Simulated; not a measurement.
Structure data:

```
Th B
1.0
     4.20261    0.00000    0.00000
     0.00000    4.20261    0.00000
     0.00000    0.00000    4.20261
Th B
1 6
Direct
  0.00000 0.00000 0.00000
  0.19815 0.50000 0.50000
  0.80185 0.50000 0.50000
  0.50000 0.50000 0.19815
  0.50000 0.50000 0.80185
  0.50000 0.19815 0.50000
  0.50000 0.80185 0.50000
```

> Interpret the file: composition, symmetry and coordination.

Its composition is ThB$_{6}$. The structure has Pm-3m (No. 221) symmetry and a primitive cubic lattice. It adopts the structure known as CaB₆ type. In the cell are 1 Th, 6 B, which makes 1 formula unit. Each Th atom is coordinated by 24 B at 3.09 Å. About every B there are five B and four Th (1.67 to 1.79 Å to B, 3.09 Å to Th). The bonds build a three-dimensional framework.

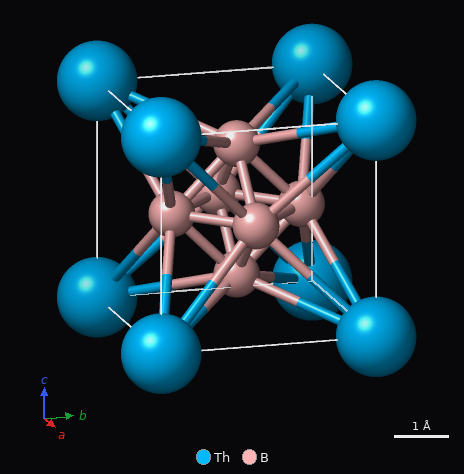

Structure drawing (ball-and-stick), viewed slightly off an axis. The wireframe shows the conventional unit cell.

The cell started as a structure type known for this compound. The cell was then strained or its atoms displaced on purpose. The atoms were relaxed in a fixed cell with DFT PBE, spin-orbit coupling, plane waves, PAW.

At this level of theory the cell isn't at rest (stretched, at -12 GPa), so its distances can differ from those at equilibrium, the more so the softer the solid.

Run time: a run of the PBE relaxation with spin-orbit coupling behind this (7 atoms in its input) needed 53 s of wall time on 8 threads (processor not recorded). The program was a development build.
